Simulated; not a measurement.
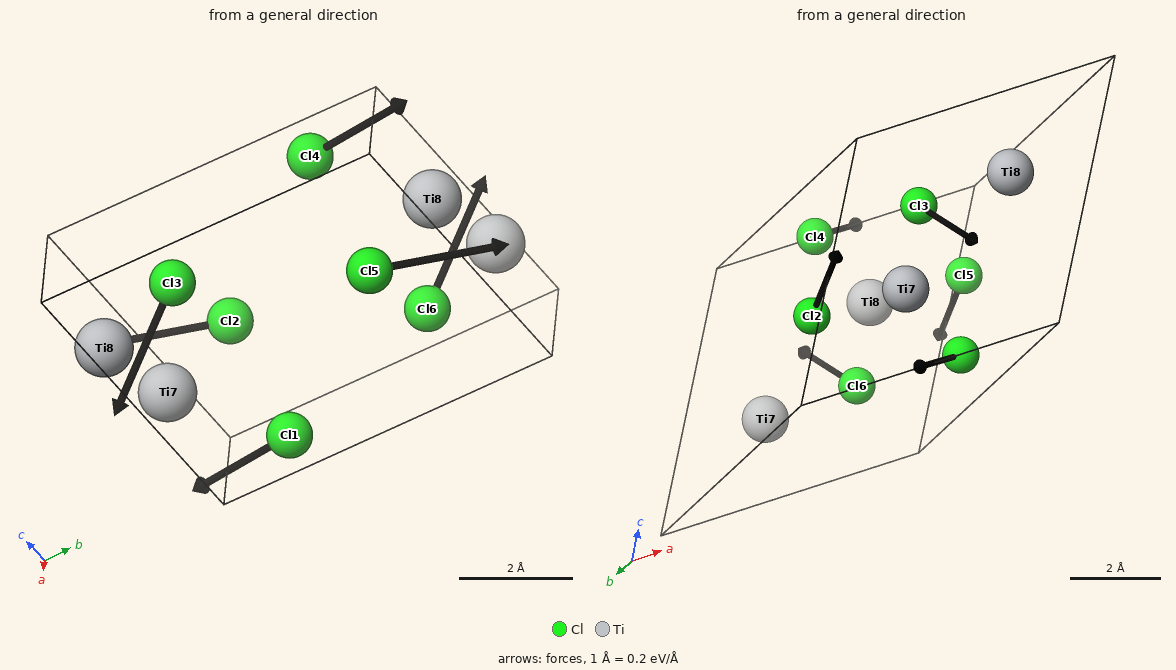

Spheres-only drawing of the structure, looking from two general directions. Lines trace the edges of the simulation cell. The arrows are the computed forces on the atoms.

System: TiCl3. All computed values are from DFT, PAW plane waves, r2SCAN. Settings: E_cut = 500 eV, k-point mesh 6×6×6, Fermi-Dirac smearing of 0.1 eV, no spin polarisation.

Would an optimiser stop at this geometry?

No. The atoms still feel forces of up to about 0.44 eV/Å, far above a usual threshold of 0.01 to 0.03 eV/Å.

Note that this is a generated cell, made by putting these elements into a known structure type (the compound may or may not exist in this form), and that it hasn't been relaxed. It was the input of a calculation with the program.

The run behind this (8 atoms in its input) needed 96 s on one thread (processor not recorded). Command: `dft run input.yaml --threads 1 --pin off --max-ram 2560MiB --backend cpu --events-out ev --progress --plain --runs-dir out`. The program was a development build.
